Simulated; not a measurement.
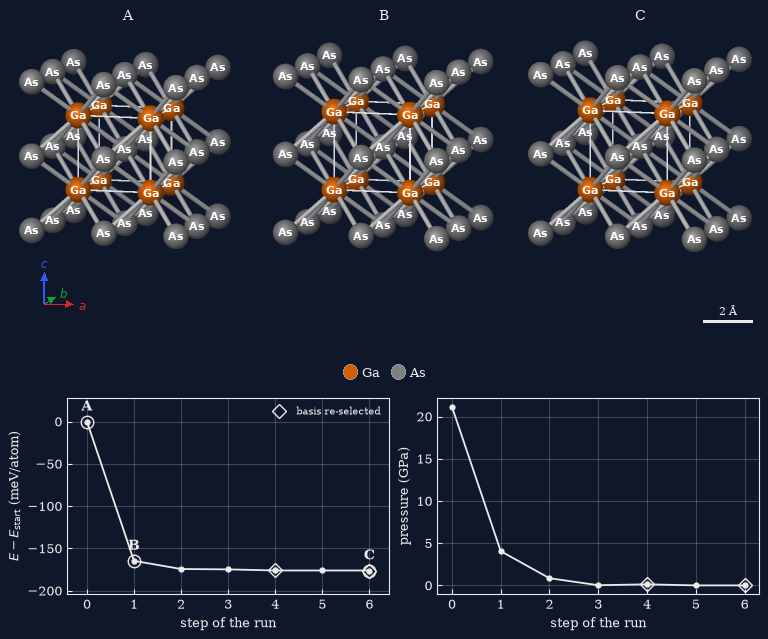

Frames of a relaxation of crystalline GaAs (built on the CsCl type), marked on the history of the run. The picture is a ball-and-stick view of the cell of the calculation, seen slightly off an axis.

The calculation used DFT, PBEsol, plane waves, PAW.

The input:
```yaml
crystal:
  lattice:
    - [3.1011457496, 0.0, 0.0]
    - [0.0, 3.1011457496, 0.0]
    - [0.0, 0.0, 3.1011457496]
  atoms:
    - { symbol: Ga, position: [0.0, 0.0, 0.0] }
    - { symbol: As, position: [0.5, 0.5, 0.5] }
kpoints:
  mp_grid: { grid: [6, 6, 6] }
hamiltonian:
  xc: pbesol
scf:
  occupations: { method: fermi_dirac, width: 0.03 }
relax:
  f_tol: 0.01
  cell: {}
  max_steps: 120
```

Command:
```bash
dft run input.yaml --threads 2 --pin off --max-ram 2211MiB --backend cpu --events-out ev --progress --plain --runs-dir out
```

Describe the path.

No atom moves by more than 0.005 Å relative to the cell. The volume changes by +21.1 %, with a = b = c 3.101 → 3.306 Å (+6.6 %). Among the contacts that change: Ga1–As2 2.686 → 2.863 Å. The space group stays Pm-3m (No. 221). The energy falls by 176 meV per atom in 4 accepted moves (6 points after the start). All forces vanish by symmetry, so only the cell relaxes. Pressure: 21.17 GPa at the start and 0.01 GPa at the end. At 2 points the geometry stayed and the basis and grid were re-selected for the new cell (energy shift of 1.3 meV per atom at most each time). Cost: 3.2 s on 2 threads of Arm Neoverse V2, on a shared host, peak memory 0.3 GiB. From step 0 to 1: volume +15.3 %, energy −165 meV per atom. From step 1 to 6: volume +5.0 %, energy −11.4 meV per atom.
